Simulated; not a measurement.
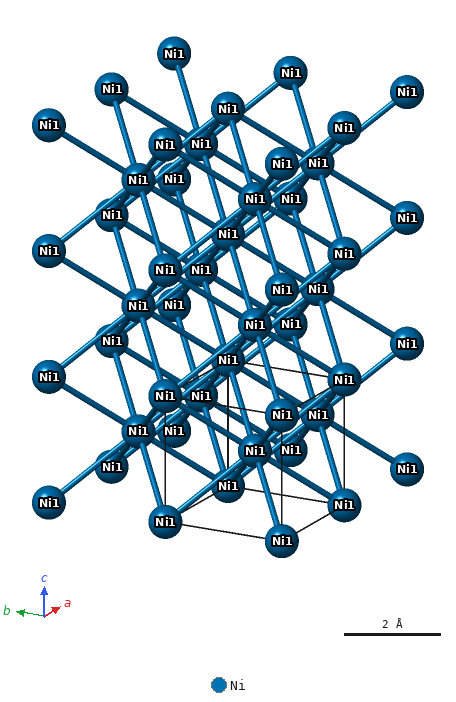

The structure (ball-and-stick view of the cell 2 times as large as that of the calculation, set on its symmetry axes, repeated 2 × 2 × 3, seen at an oblique angle; atoms are numbered from 1 in the order of the input).

# Two runs on Ni

System: Ni (Im-3m, 1 atom in the cell).
Method of the first run: DFT HSE06, scalar-relativistic, plane waves, PAW, spin-polarised.

The structure was made by a generator; it need not be a known phase. Text and figures count atoms from 1; the logs count them from 0 in places.

### Input, the first run
```yaml
crystal:
  lattice:
    - [-1.391229164, 1.391229164, 1.391229164]
    - [1.391229164, -1.391229164, 1.391229164]
    - [1.391229164, 1.391229164, -1.391229164]
  atoms:
    - { symbol: Ni, position: [0.0, 0.0, 0.0], spin: 0.87 }
basis:
  ecutwfc: 420
  ecutrho_ratio: 4
kpoints:
  mp_grid: { grid: [10, 10, 10] }
hamiltonian:
  xc: hse06
scf:
  occupations: { method: gaussian, width: 0.05 }
output:
  forces: true
  stress: true
  eigenvalues: true
  populations: true
magnetization:
  spin_polarized: true
```

Hardware: 4 threads of an x86-64 CPU, shared host.

### Output, shortened to warnings, some set-up lines, iterations and results (the first run)
```
Warning: output.stress: scf.convergence.dr2_threshold = 1e-7 eV (the SCF's general default) is looser than the 1e-10 eV advised for a printed stress (1e-10 eV for each atom of the cell: 1). What an SCF threshold leaves in a stress goes as its square root, and in the free energy as the threshold itself, and one threshold admits the most on a small cell: of the crystals measured, under no hybrid …
Warning: output.stress: scf.exx.energy_threshold = 1e-6 eV is looser than the 1e-8 eV advised for a stress under a hybrid functional (1e-8 eV for each atom of the cell: 1). Every SCF of the exchange loop can meet its threshold on dr2 while the loop round them stops early: no threshold on dr2 bounds what that leaves in the stress. Set scf.exx.energy_threshold to 1e-8 eV or tighter. The threshold …
Basis set: ecut = 420 eV, 201 PW (Γ), exchange–correlation on 36×36×36 points (8 copies of the dense FFT grid, shifted against one another)
Symmetry: 48 space group operations
k-points: 47 of 1000
Initial density: superposition of atomic densities (chi_scale 0.1, normalization cell)
[...]
SCF iter   1: F=—  HF=-5839.592077 eV  |F-HF|=—  |Δ(HF+E_count)|=         —  Δρ=3.09e-2 (↑1.44e-2 ↓3.09e-2)  dr2=6.78e-2  dr2_m=1.92e-2  M=0.665 μB ∫|m|=0.689 μB  β_m=0.30  …
SCF iter   2: F=—  HF=-5839.599446 eV  |F-HF|=—  |Δ(HF+E_count)|=   7.37e-3  Δρ=1.29e-2 (↑8.25e-3 ↓1.29e-2)  dr2=2.44e-3  dr2_m=7.66e-3  M=0.676 μB ∫|m|=0.701 μB  β_m=0.30  …
SCF iter   3: F=—  HF=-5839.604113 eV  |F-HF|=—  |Δ(HF+E_count)|=   4.67e-3  Δρ=1.40e-2 (↑5.84e-3 ↓1.40e-2)  dr2=8.01e-3  dr2_m=5.88e-3  M=0.656 μB ∫|m|=0.693 μB  β_m=0.30  …
SCF iter   4: F=—  HF=-5839.609063 eV  |F-HF|=—  |Δ(HF+E_count)|=   4.95e-3  Δρ=7.04e-3 (↑6.32e-3 ↓7.04e-3)  dr2=1.44e-4  dr2_m=4.37e-3  M=0.642 μB ∫|m|=0.687 μB  β_m=0.30  …
SCF iter   5: F=—  HF=-5839.611285 eV  |F-HF|=—  |Δ(HF+E_count)|=   2.22e-3  Δρ=6.75e-3 (↑5.17e-3 ↓6.75e-3)  dr2=3.21e-4  dr2_m=3.44e-3  M=0.630 μB ∫|m|=0.681 μB  β_m=0.30  …
[... 28 lines ...]
SCF iter   1: F=—  HF=-5837.525098 eV  |F-HF|=—  |Δ(HF+E_count)|=         —  Δρ=2.04e-5 (↑2.04e-5 ↓1.90e-5)  dr2=5.08e-9  dr2_m=3.69e-8  M=0.666 μB ∫|m|=0.982 μB  β_m=0.30  …
SCF iter   2: F=—  HF=-5837.525098 eV  |F-HF|=—  |Δ(HF+E_count)|=   3.22e-8  Δρ=2.09e-5 (↑1.96e-5 ↓2.09e-5)  dr2=9.52e-10  dr2_m=3.93e-8  M=0.666 μB ∫|m|=0.982 μB  β_m=0.65  …
SCF iter   3: F=—  HF=-5837.525098 eV  |F-HF|=—  |Δ(HF+E_count)|=   9.48e-9  Δρ=1.22e-5 (↑1.04e-5 ↓1.22e-5)  dr2=3.53e-10  dr2_m=1.23e-8  M=0.666 μB ∫|m|=0.982 μB  β_m=0.82  …
SCF iter   4: F=-5837.525098 eV  HF=-5837.525098 eV  |F-HF|=2.66e-9  |Δ(HF+E_count)|=   4.94e-9  Δρ=4.32e-6 (↑4.32e-6 ↓2.31e-6)  dr2=2.52e-9  dr2_m=1.06e-10  M=0.666 μB …
SCF 4 converged in 4 iterations: F = -5837.525098 eV  dr2 = 2.52e-9
  Residual-converged pass: ⟨swp⟩=1.4  Hψ=1395  notcnv=0  max |occ|·‖R‖ = 2.4e-6 eV (tolerance 2.4e-6 eV)  dr2=2.52e-9  dr2_m=1.06e-10  dr2_onsite=8.38e-10  max |Δocc| = 7.6e-14
hybrid outer 3: dexx = +4.336e-8 eV, tail = 7.37e-9 eV, Δε = 9.96e-4 eV (about 1.74e-4 eV left of the loop's levels), ΔF = 2.39e-30 eV/Å (tail 1.18e-30)
this state was not tested for a lower state beside it, because the functional holds exact exchange (a hybrid, or Hartree-Fock), whose exchange loop this test does not read (fock_operator); the stability check (scf.self_checks: high) cannot read this state: a pseudopotential is PAW: the check reads …
hybrid SCF converged: 3 outer / 19 inner (+15 warm-up), last move |dexx| = 4.34e-8 eV, tail = 7.37e-9 eV
Magnetization: 0.6662 μB (9.3331 up, 8.6669 down)
Absolute magnetization: 0.9816 μB (∫|ρ↑−ρ↓|, with the PAW one-centre terms)
Spin contamination: 0.0748 ħ² per cell (⟨S²⟩ above its minimum at these occupations)
Per-site moments (μB) at R_I (Å): [(0.7885853840028836, 0.9939928337705743)]
Free energy (F): -5837.525098 eV
Frozen-core exchange: fock
Harris-Foulkes:  -5837.525098 eV  (|F-HF|=2.66e-9)
Internal energy: -5837.524764 eV  (E = F + TS)
E sigma→0 (E₀):  -5837.524931 eV
Entropy (-TS):   -0.000334 eV (-0.334 meV/atom)
Fermi energy:    17.856446 eV
--- Per-component energies (eV) ---
  E_band       = -333.484792
  E_kinetic    = 284.605909
  E_local      = -3437.443128  (includes V_loc(G=0)·N_el)
  E_nonlocal   = 643.450562
  E_hartree    = 1442.317567
  E_xc         = -68.160750
  E_vxc        = -86.992813  (∫ρ·V_xc dr)
  E_exx        = -95.706862  (= α·E_x^exact, valence–valence)
  E_paw        = -1555.331076  (= ΣΔE_a)
  E_vpaw       = -430.323511  (= ΣTr[D̂ρ^β])
  E_aug_tail   = 0.000405  (compensation charges beyond the density's cutoff)
  E_ewald      = -3051.041123
  E_core_change = -0.216269  (= ΣΔE_core)
  E_smearing   = -0.000334  (= −TS)
  E_closure    = -0.000000  (closes the sum)
  Σ components = -5837.525098   (vs F -5837.525098, Δ=0.00e0)
--- Forces (eV/Å), atoms counted from 1 ---
  atom   1  Ni    -0.00000000     0.00000000     0.00000000
  max |Σ_I F_I| component: 2.37e-30 eV/Å
--- Stress (GPa, compression-positive) ---
        0.947639       0.000000       0.000000
       -0.000000       0.947639       0.000000
       -0.000000       0.000000       0.947639
  P = ⅓ Tr σ = 0.9476 GPa (9.476 kbar)
--- Löwdin populations: 1 site ---
  site symbol       q [e]    m [muB]
     0     Ni     17.8008     0.7456
  spilling = 0.011067 (of n_electrons = 18.000000)
```

The input of the second run differs as follows (lines with − go, lines with + come):
```diff
-    - [-1.391229164, 1.391229164, 1.391229164]
-    - [1.391229164, -1.391229164, 1.391229164]
-    - [1.391229164, 1.391229164, -1.391229164]
+    - [-1.3934888238, 1.3934888238, 1.3934888238]
+    - [1.3934888238, -1.3934888238, 1.3934888238]
+    - [1.3934888238, 1.3934888238, -1.3934888238]
```

How does the second run compare with the first run?

With the same functional and potentials, the second run lies 0.26 meV per atom lower. The pressure goes from 0.95 to −0.01 GPa. The volume per atom goes from 10.77 to 10.82 Å³. The cell is scaled evenly with the atoms at fixed fractional positions, so −ΔP/Δ ln V estimates the bulk modulus midway between the two volumes: about 200 GPa. The SCF takes 33 iterations against 34.

### Output, shortened to warnings, some set-up lines, iterations and results (the second run)
```
Warning: output.stress: scf.convergence.dr2_threshold = 1e-7 eV (the SCF's general default) is looser than the 1e-10 eV advised for a printed stress (1e-10 eV for each atom of the cell: 1). What an SCF threshold leaves in a stress goes as its square root, and in the free energy as the threshold itself, and one threshold admits the most on a small cell: of the crystals measured, under no hybrid …
Warning: output.stress: scf.exx.energy_threshold = 1e-6 eV is looser than the 1e-8 eV advised for a stress under a hybrid functional (1e-8 eV for each atom of the cell: 1). Every SCF of the exchange loop can meet its threshold on dr2 while the loop round them stops early: no threshold on dr2 bounds what that leaves in the stress. Set scf.exx.energy_threshold to 1e-8 eV or tighter. The threshold …
Basis set: ecut = 420 eV, 201 PW (Γ), exchange–correlation on 36×36×36 points (8 copies of the dense FFT grid, shifted against one another)
Symmetry: 48 space group operations
k-points: 47 of 1000
Initial density: superposition of atomic densities (chi_scale 0.1, normalization cell)
[...]
SCF iter   1: F=—  HF=-5839.593953 eV  |F-HF|=—  |Δ(HF+E_count)|=         —  Δρ=3.13e-2 (↑1.48e-2 ↓3.13e-2)  dr2=7.28e-2  dr2_m=1.91e-2  M=0.665 μB ∫|m|=0.690 μB  β_m=0.30  …
SCF iter   2: F=—  HF=-5839.600979 eV  |F-HF|=—  |Δ(HF+E_count)|=   7.03e-3  Δρ=1.28e-2 (↑8.32e-3 ↓1.28e-2)  dr2=2.65e-3  dr2_m=7.57e-3  M=0.677 μB ∫|m|=0.702 μB  β_m=0.30  …
SCF iter   3: F=—  HF=-5839.605550 eV  |F-HF|=—  |Δ(HF+E_count)|=   4.57e-3  Δρ=1.39e-2 (↑5.85e-3 ↓1.39e-2)  dr2=8.19e-3  dr2_m=5.63e-3  M=0.657 μB ∫|m|=0.695 μB  β_m=0.30  …
SCF iter   4: F=—  HF=-5839.610450 eV  |F-HF|=—  |Δ(HF+E_count)|=   4.90e-3  Δρ=6.69e-3 (↑6.12e-3 ↓6.69e-3)  dr2=1.13e-4  dr2_m=4.04e-3  M=0.645 μB ∫|m|=0.690 μB  β_m=0.30  …
SCF iter   5: F=—  HF=-5839.612632 eV  |F-HF|=—  |Δ(HF+E_count)|=   2.18e-3  Δρ=6.39e-3 (↑4.95e-3 ↓6.39e-3)  dr2=2.89e-4  dr2_m=3.13e-3  M=0.634 μB ∫|m|=0.684 μB  β_m=0.30  …
[... 27 lines ...]
SCF iter   1: F=—  HF=-5837.525355 eV  |F-HF|=—  |Δ(HF+E_count)|=         —  Δρ=2.74e-5 (↑2.74e-5 ↓2.06e-5)  dr2=7.75e-9  dr2_m=5.58e-8  M=0.666 μB ∫|m|=0.984 μB  β_m=0.30  …
SCF iter   2: F=—  HF=-5837.525355 eV  |F-HF|=—  |Δ(HF+E_count)|=   2.86e-8  Δρ=2.54e-5 (↑2.32e-5 ↓2.54e-5)  dr2=1.11e-9  dr2_m=5.76e-8  M=0.666 μB ∫|m|=0.984 μB  β_m=0.65  …
SCF iter   3: F=—  HF=-5837.525355 eV  |F-HF|=—  |Δ(HF+E_count)|=   1.50e-8  Δρ=1.48e-5 (↑1.26e-5 ↓1.48e-5)  dr2=5.31e-10  dr2_m=1.84e-8  M=0.666 μB ∫|m|=0.984 μB  β_m=0.82  …
SCF iter   4: F=-5837.525355 eV  HF=-5837.525355 eV  |F-HF|=1.86e-9  |Δ(HF+E_count)|=   7.11e-9  Δρ=4.26e-6 (↑4.26e-6 ↓1.37e-6)  dr2=1.86e-9  dr2_m=2.15e-10  M=0.666 μB …
SCF 4 converged in 4 iterations: F = -5837.525355 eV  dr2 = 1.86e-9
  Residual-converged pass: ⟨swp⟩=1.6  Hψ=1479  notcnv=0  max |occ|·‖R‖ = 2.4e-6 eV (tolerance 2.4e-6 eV)  dr2=1.86e-9  dr2_m=2.14e-10  dr2_onsite=6.47e-10  max |Δocc| = 7.7e-14
hybrid outer 3: dexx = +4.599e-8 eV, tail = 5.76e-9 eV, Δε = 9.47e-4 eV (about 1.70e-4 eV left of the loop's levels), ΔF = 3.21e-30 eV/Å (tail 1.50e-30)
this state was not tested for a lower state beside it, because the functional holds exact exchange (a hybrid, or Hartree-Fock), whose exchange loop this test does not read (fock_operator); the stability check (scf.self_checks: high) cannot read this state: a pseudopotential is PAW: the check reads …
hybrid SCF converged: 3 outer / 18 inner (+15 warm-up), last move |dexx| = 4.60e-8 eV, tail = 5.76e-9 eV
Magnetization: 0.6662 μB (9.3331 up, 8.6669 down)
Absolute magnetization: 0.9839 μB (∫|ρ↑−ρ↓|, with the PAW one-centre terms)
Spin contamination: 0.0755 ħ² per cell (⟨S²⟩ above its minimum at these occupations)
Per-site moments (μB) at R_I (Å): [(0.7893054473962433, 0.9956072950729105)]
Free energy (F): -5837.525355 eV
Frozen-core exchange: fock
Harris-Foulkes:  -5837.525355 eV  (|F-HF|=1.86e-9)
Internal energy: -5837.525020 eV  (E = F + TS)
E sigma→0 (E₀):  -5837.525188 eV
Entropy (-TS):   -0.000335 eV (-0.335 meV/atom)
Fermi energy:    17.741270 eV
--- Per-component energies (eV) ---
  E_band       = -335.265533
  E_kinetic    = 284.514080
  E_local      = -3445.556759  (includes V_loc(G=0)·N_el)
  E_nonlocal   = 643.519676
  E_hartree    = 1445.519772
  E_xc         = -68.121141
  E_vxc        = -86.939940  (∫ρ·V_xc dr)
  E_exx        = -95.698072  (= α·E_x^exact, valence–valence)
  E_paw        = -1555.393128  (= ΣΔE_a)
  E_vpaw       = -430.443300  (= ΣTr[D̂ρ^β])
  E_aug_tail   = 0.000423  (compensation charges beyond the density's cutoff)
  E_ewald      = -3046.093602
  E_core_change = -0.216269  (= ΣΔE_core)
  E_smearing   = -0.000335  (= −TS)
  E_closure    = 0.000000  (closes the sum)
  Σ components = -5837.525355   (vs F -5837.525355, Δ=0.00e0)
--- Forces (eV/Å), atoms counted from 1 ---
  atom   1  Ni    -0.00000000     0.00000000     0.00000000
  max |Σ_I F_I| component: 3.16e-30 eV/Å
--- Stress (GPa, compression-positive) ---
       -0.008309      -0.000000       0.000000
       -0.000000      -0.008309       0.000000
       -0.000000      -0.000000      -0.008309
  P = ⅓ Tr σ = -0.0083 GPa (-0.083 kbar)
--- Löwdin populations: 1 site ---
  site symbol       q [e]    m [muB]
     0     Ni     17.8007     0.7460
  spilling = 0.011073 (of n_electrons = 18.000000)
```

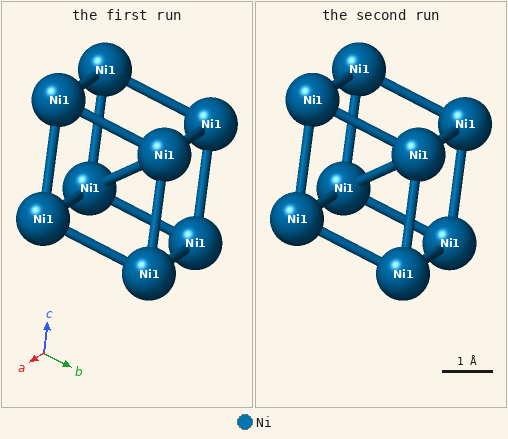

The two input geometries at one scale (ball-and-stick view of the cell of the calculation, seen slightly off an axis). No atom moves by more than 0.005 Å relative to the cell. The volume changes by +0.5 %, with a = b = c 2.410 → 2.414 Å (+0.2 %).

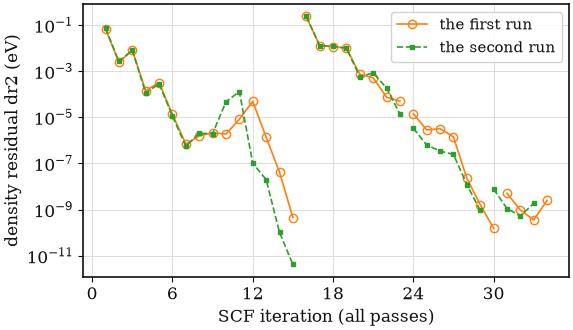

Convergence of the two runs: density residual dr2 against the SCF iteration. A break in a curve parts two SCF passes. The first run takes 34 iterations in all, and the second run takes 33.

### The two runs side by side

```tsv
quantity	the first run	the second run
outcome	converged	converged
free energy per atom (eV)	−5837.5251	−5837.5254
gap on the mesh (eV)	0.00	0.00
net moment of the cell (μB)	0.67	0.67
absolute moment of the cell (μB)	0.98	0.98
pressure (GPa)	0.95	−0.01
volume per atom (Å³)	10.77	10.82
largest force (eV/Å)	0.000	0.000
SCF iterations	34	33
irreducible k-points	47	47
plane waves at Γ	201	201
wall time (shared host)	16 s	16 s
```

For both runs: Warnings: no lower state was ruled out; the exchange loop's threshold is looser than advised for the stress; the SCF threshold is looser than advised for the printed stress.
